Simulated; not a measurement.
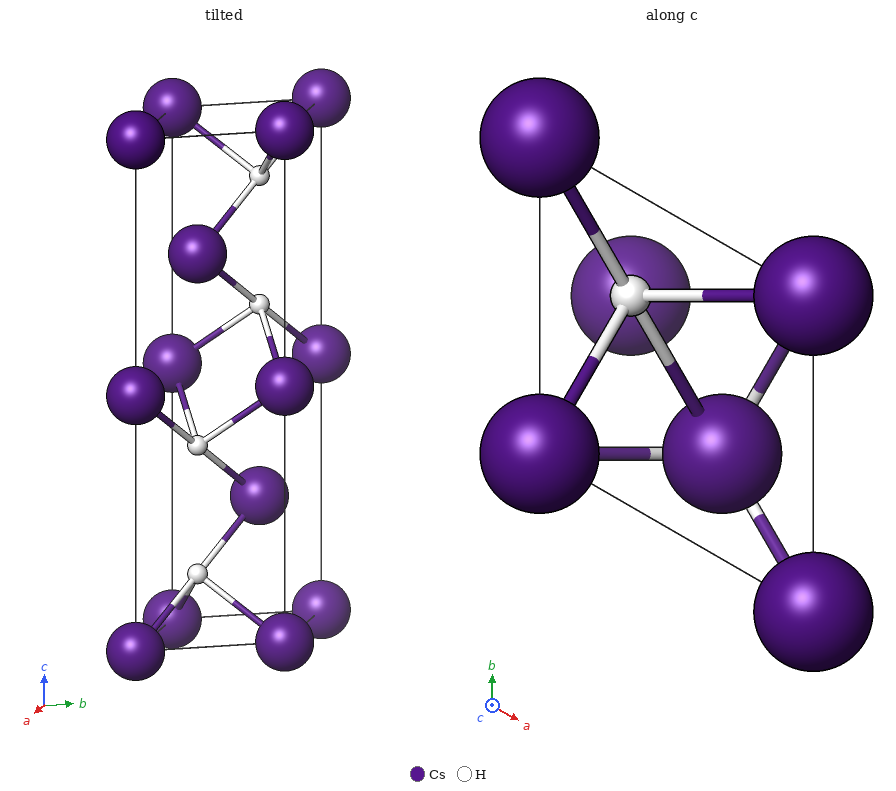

Structure drawing (ball-and-stick), viewed slightly off an axis and along the c axis. The wireframe shows the conventional unit cell. Cell: a = 4.49 Å, b = 4.49 Å, c = 15.14 Å, α = 90.00°, β = 90.00°, γ = 120.00°.

The initial geometry was a structure type filled with these elements by a generator (whether the compound takes this form wasn't checked). Earlier steps of the study may have refined or changed the cell and positions. It went into a calculation with the program.

Characterise what is shown.

The solid is CsH. Space group: P6_3/mmc (No. 194). Lattice: primitive hexagonal. The cell comprises 4 formula units: 4 Cs, 4 H. About every Cs there are six H at about 3.2 Å. The H atoms are each bonded to six Cs in an octahedral arrangement at about 3.2 Å. The bonds build a three-dimensional framework.

Results below were computed with DFT PBE, scalar-relativistic, plane waves, PAW; the settings were plane waves up to 420 eV, a 6×6×2 grid in reciprocal space, Gaussian smearing of 0.02 eV, no spin polarisation.

Metal or not?

A semiconductor at this level, with a gap of 2.27 eV, direct.

How charged are the atoms, by the Bader scheme?

Cs +0.74 e; H -0.74 e.

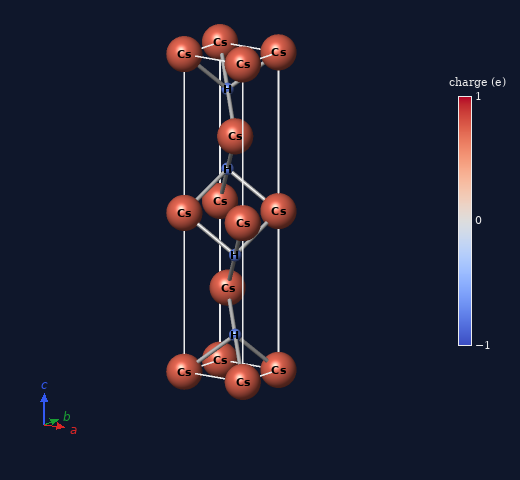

The atoms coloured by those charges. The run's cell of 8 atoms is drawn.

Do the forces and the stress vanish for this geometry?

Yes. All forces vanish to within 0.01 eV/Å. The pressure is 0.0 GPa, close to zero.

The PBE single point behind this (8 atoms in its input) took 99 s on one thread of Intel Xeon Platinum 8259CL (Skylake/Cascade Lake), with a peak memory of 0.94 GiB. Launch command: `dft run input.yaml --threads 1 --pin off --max-ram 2048MiB --backend cpu --events-out ev --progress --plain --runs-dir out`. The host was shared, so the time is rough. The program was a development build.
